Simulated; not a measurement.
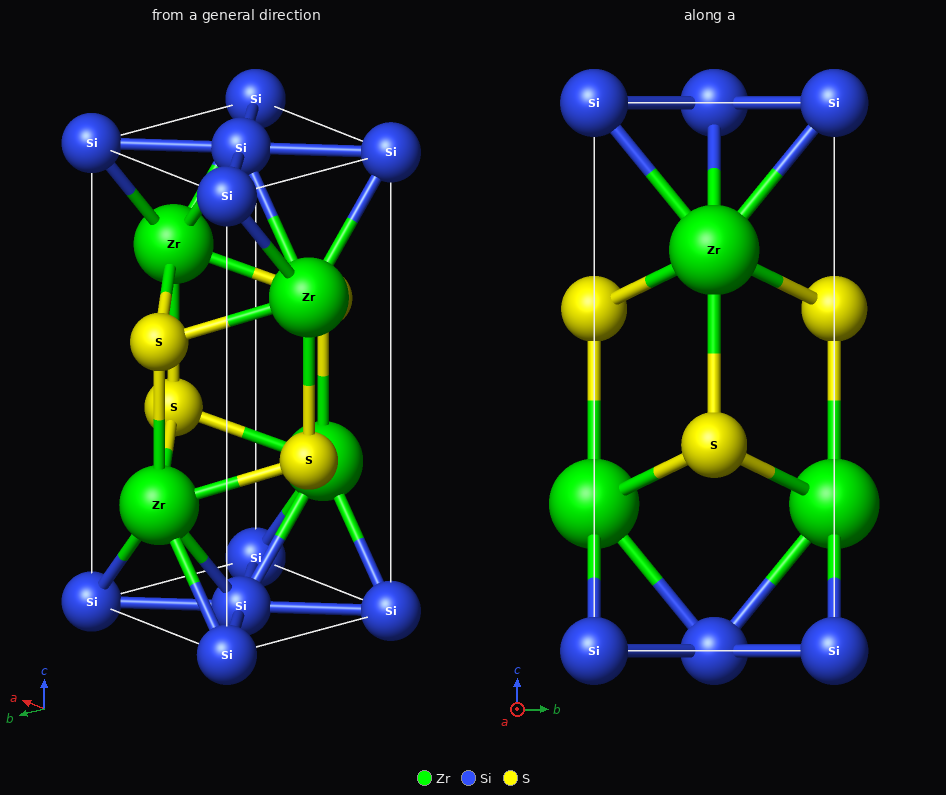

This ball-and-stick model is shown from a general direction and along the a axis. Thin lines show the conventional unit cell, with boundary atoms drawn in all their periodic places.

The lattice constants are a = 3.587 Å, b = 3.587 Å, c = 8.182 Å, α = 90.00°, β = 90.00°, γ = 90.00°.

Which compound is drawn?

Answer. ZrSiS. The cell holds 2 Zr, 2 Si, 2 S, counting shared atoms by their share.

What space-group symmetry does the structure have?

Answer. P4/nmm (No. 129), with Zr on 2c, Si on 2a and S on 2c.

To which structure type does it belong?

Answer. PbFCl type.

The model was built from a structure type known for this compound. It was relaxed at fixed volume with the program, DFT HSE06, scalar-relativistic, plane waves, PAW.

At this level of theory the cell isn't at rest (stretched, at -5 GPa), so its distances can differ from those at equilibrium, the more so the softer the solid.

The HSE06 fixed-volume relaxation behind this (6 atoms in its input) took 2.5 min (wall time) on 8 threads of Intel Xeon Platinum 8488C (Sapphire Rapids), with a peak memory of 4 GiB. The host was shared, and the program was a development build.
